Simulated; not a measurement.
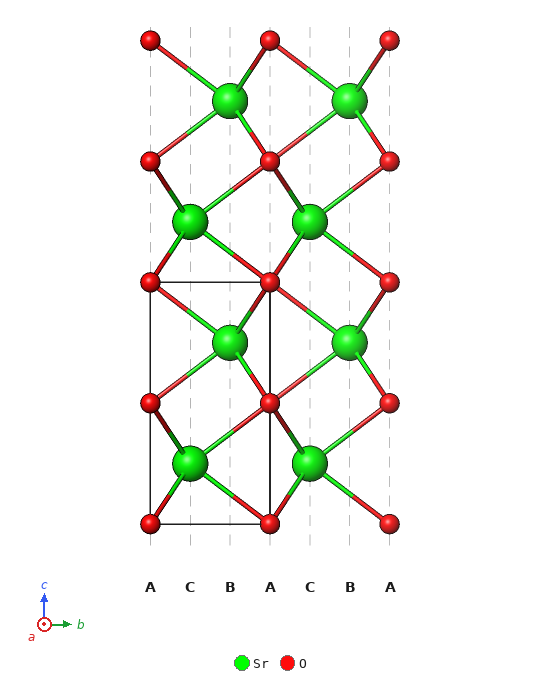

Projection along an edge of the hexagonal mesh, stacking direction c upwards. The dashed lines mark the three columns A (0, 0), B (1/3, 2/3) and C (2/3, 1/3). The sequence starts with the first layer at or above the cell's origin.

The compound is SrO, taken as coordinates from a relaxation with the program, DFT r2SCAN, scalar-relativistic, plane waves, PAW; the starting structure was generated, so it need not be a known form of this composition.

### Give the sequence of layers in one repeat, with element and column.

O(A) – Sr(C) – O(A) – Sr(B) (four layers in 6.21 Å).

### How are the O layers alone stacked?

O layers alone: AA, a sequence in which some neighbouring layers lie directly above each other.

### Which positions between or in the O layers do the other atoms fill?

Sr: two trigonal-prismatic sites in each hexagonal cell.

The r2SCAN cell relaxation behind this (4 atoms in its input) needed 14 s of wall time on one thread of Intel Xeon 6975P-C (Granite Rapids), with a peak memory of 0.57 GiB. The host was shared, so the time is rough. The program was a development build.
